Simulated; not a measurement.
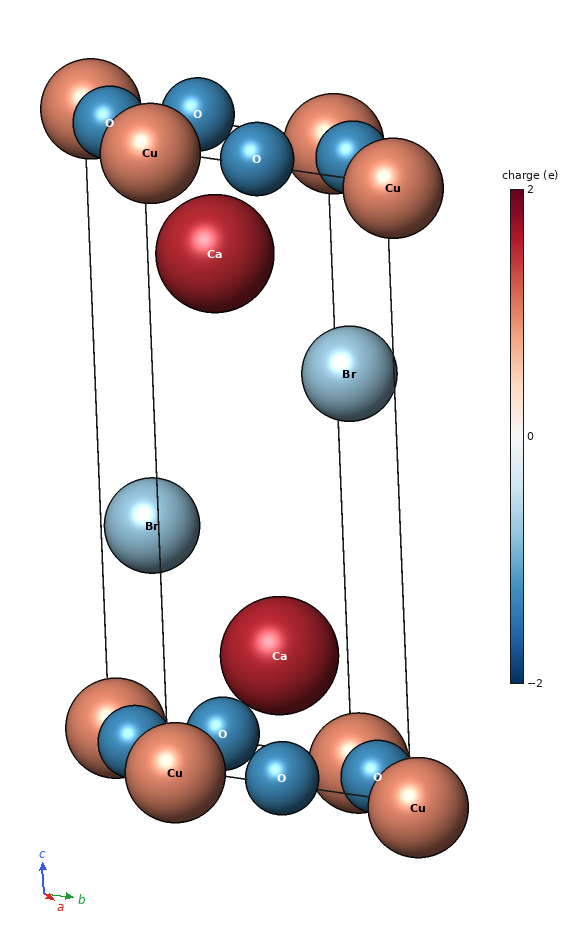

View slightly off an axis, drawn as a spheres-only model. Lines trace the edges of the cell (the run's own, in a reduced setting). The atoms of this Ca2CuBr2O2 cell are coloured by their Bader charge.

Computed with DFT, PAW plane waves, PBE+U. Settings: E_cut = 420 eV, k-points about 0.36 Å⁻¹ apart, Fermi-Dirac smearing of 0.1 eV, U = 6.84 eV and J = 0.96 eV on Cu d, collinear spins. The state is ferromagnetic. The pressure of the cell is 15 GPa.

### Summarise the charge transfer.

Most positive: Ca; most negative: O. Charges: about Ca +1.5 e; Cu +0.9 e; Br -0.8 to -0.7 e; O -1.2 e.

Shown is a known structure type with the cell strained and the atoms shaken on purpose, as it stood before any relaxation. It was run through an electronic-structure code as a DFT input.

At this level of theory the cell isn't at rest (compressed, at 15 GPa and force components up to 5.9 eV/Å), so its distances can differ from those at equilibrium, the more so the softer the solid, and its magnetic state may change on relaxation.

Run time: the run behind this (7 atoms in its input) took 2.1 min of wall time on one thread (processor not recorded). The program was a development build.
